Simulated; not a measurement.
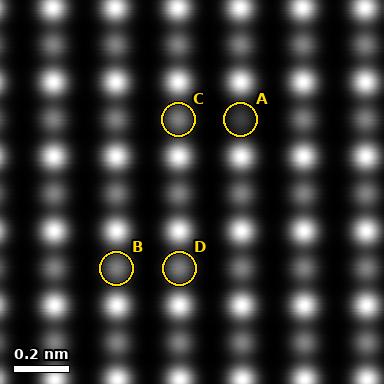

Z-contrast image of Pt (P6/mmm, No. 191) along [210]. Simulated incoherent Z contrast: every atom adds Z^1.6 spread by a probe of 0.84 Å full width; channelling and multiple scattering are left out. The probe carries 15 % of its weight in a tail 2.5 times as wide. A slight drift was added.

The sample is 2 repeats (15.8 Å) thick. One point defect was put into the perfect crystal, without relaxing the atoms around it. Brightness is counted from the darkest point of the image. Host structure: the geometry given to an electronic-structure calculation, possibly off equilibrium; the starting structure was generated, so it need not be a known form of this composition.

### Which ringed column holds the defect, and does it scatter more or less than its equals?

A; it scatters less. The column holds 2 atoms (Pt) through the sample, and one Pt atom is missing, so its peak drops to about 50 % of that of its equals.

The calculation behind this (3 atoms in its input) took 6 s of wall time on 2 threads of AMD EPYC 7R43 (Zen 3). The host was shared with other jobs. The program was a development build.
